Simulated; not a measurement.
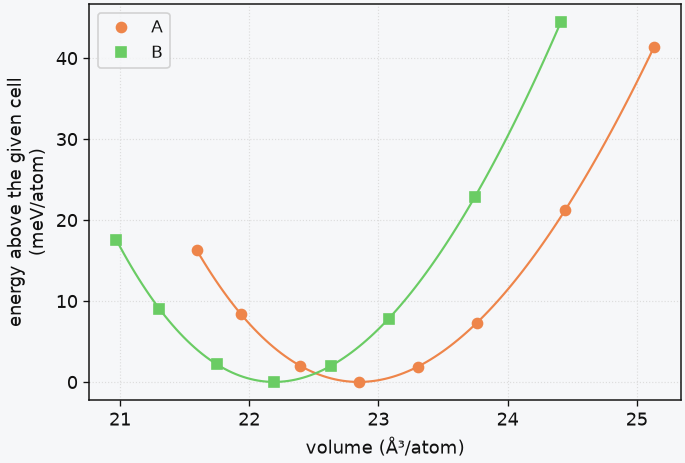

The figure compares two calculations of the energy against volume, each curve from its own zero. The first is for Th₂SbN₂, space group I4/mmm (No. 139) (cell built by us, not taken from a database).

The cell holds 5 atoms.

Calculation: plane-wave density functional theory, PAW datasets, Gaussian smearing 0.05 eV: equation of state, the given cell scaled in volume with shape and atoms relaxed at each volume (as far as symmetry leaves them free); third-order Birch-Murnaghan fit. Level: PBE, no spin polarisation.

PAW set soft_2; wave cutoff 420 eV; k mesh 10×10×10; symmetry use detected.

In the second, Sb is replaced by Te on all its sites, which gives Th₂TeN₂ in the same structure. The second calculation uses k mesh 8×8×8.

Which of A and B is the second calculation, and what did the change do?

B. The equilibrium volume falls from 22.85 to 22.19 Å³/atom (−2.9 %) and the bulk modulus rises from 68.6 to 75.8 GPa (+10 %).

V0 and the bulk modulus come from third-order Birch–Murnaghan fits.

Wall time of the runs with 5 atoms in the input, where recorded: PBE fixed-volume relaxation (14 runs), 15 to 38 s each; PBE single point (2 runs), 28 to 37 s each. They ran on 4 threads of Arm Neoverse V2. The times give a sense of scale, and aren't a controlled comparison. The hosts were shared, so the times are rough. The program was a development build.
